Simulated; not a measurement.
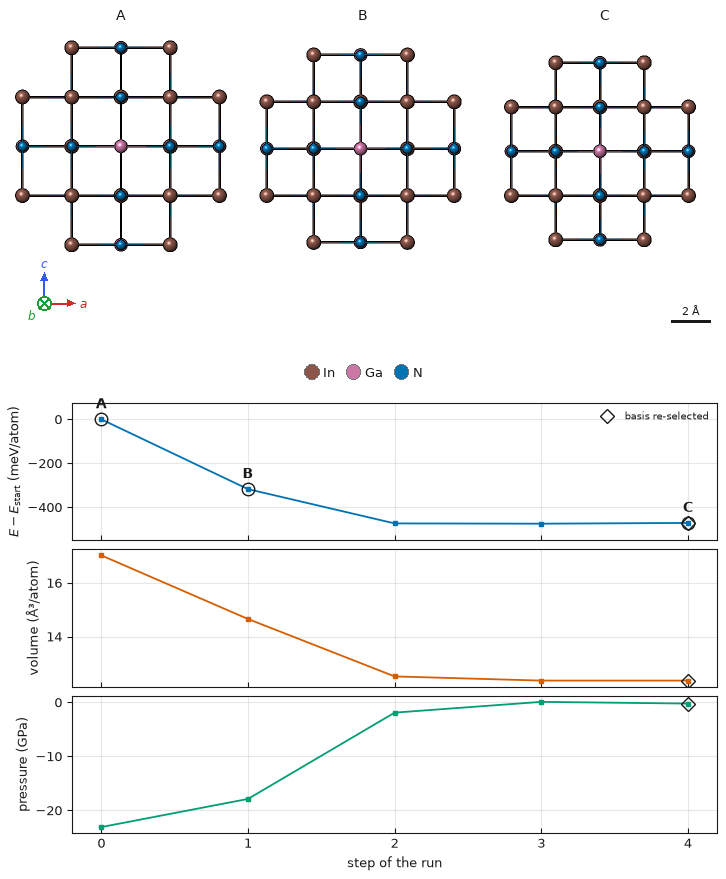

Frames of a relaxation of solid In₃GaN₄ (a generated structure, set up in Pm-3m) (coarse preliminary run), marked on the history of the run. The picture is a ball-and-stick view of the cell of the calculation, seen along the b axis.

Level of theory: DFT PBE, scalar-relativistic, plane waves, PAW. Settings: plane-wave cutoff 420 eV; k-point mesh 4 × 4 × 4; occupations gaussian; smearing width 0.1 eV; no spin polarisation; cell and atoms relaxed; force threshold 0.04 eV/Å; at most 70 steps.

What happens along the run?

Over 3 accepted moves (4 points after the start) the energy falls by 471 meV per atom. All forces vanish by symmetry, so only the cell relaxes. The pressure goes from −23.09 to −0.22 GPa. At 1 point the geometry stayed and the basis and grid were re-selected for the new cell (energy shift of 3.4 meV per atom at most each time). No atom moves by more than 0.005 Å relative to the cell. Cell: a = b = c 5.145 → 4.624 Å (−10.1 %). Volume −27.4 %. Among the contacts that change: In–N 2.573 → 2.312 Å, Ga–N 2.573 → 2.312 Å. The space group stays Pm-3m (No. 221). From step 0 to 1: volume −13.9 %, energy −317 meV per atom. From step 1 to 4: volume −15.7 %, energy −154 meV per atom.

Time and hardware: the PBE cell relaxation behind this (8 atoms in its input) took 21 s of wall time on one thread of Arm Neoverse V2, with a peak memory of 0.41 GiB. Command: `dft run input.yaml --threads 1 --pin off --max-ram 2560MiB --backend cpu --events-out ev --progress --plain --runs-dir out`. The host was shared, and the program was a development build.
